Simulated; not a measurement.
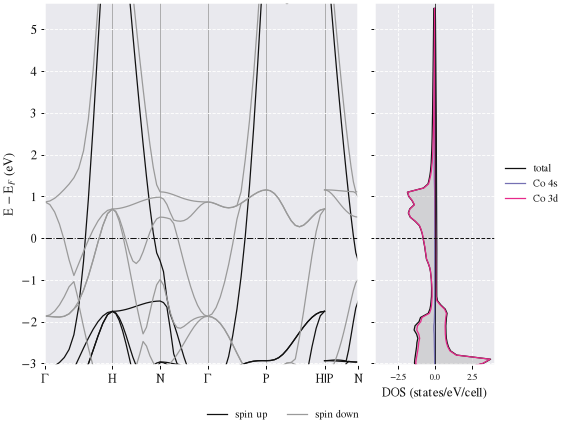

Band structure and density of states. Energies are counted from the Fermi level. The partial curves are projected on Löwdin-orthogonalised atomic shells. Spin-down states are drawn negative.

The material is Co, space group Im-3m, 1 atom in the cell, bcc type.

Computed with an electronic-structure code: DFT r2SCAN, scalar-relativistic, plane waves, PAW, spin-polarised, 20×20×20 k mesh, 500 eV cutoff, Gaussian smearing of 0.05 eV.

Q: Metal, semiconductor or insulator?

A: A metal: 1 spin-up and 3 spin-down bands cross the Fermi level along this path.

Q: What do the unequal spin channels mean for the moment?

A: The two spin channels differ: the cell has a net moment of 1.9 μB, with spin up in the majority.

The r2SCAN single point behind this took 29 s of wall time on 2 threads (processor not recorded). The program was a development build.
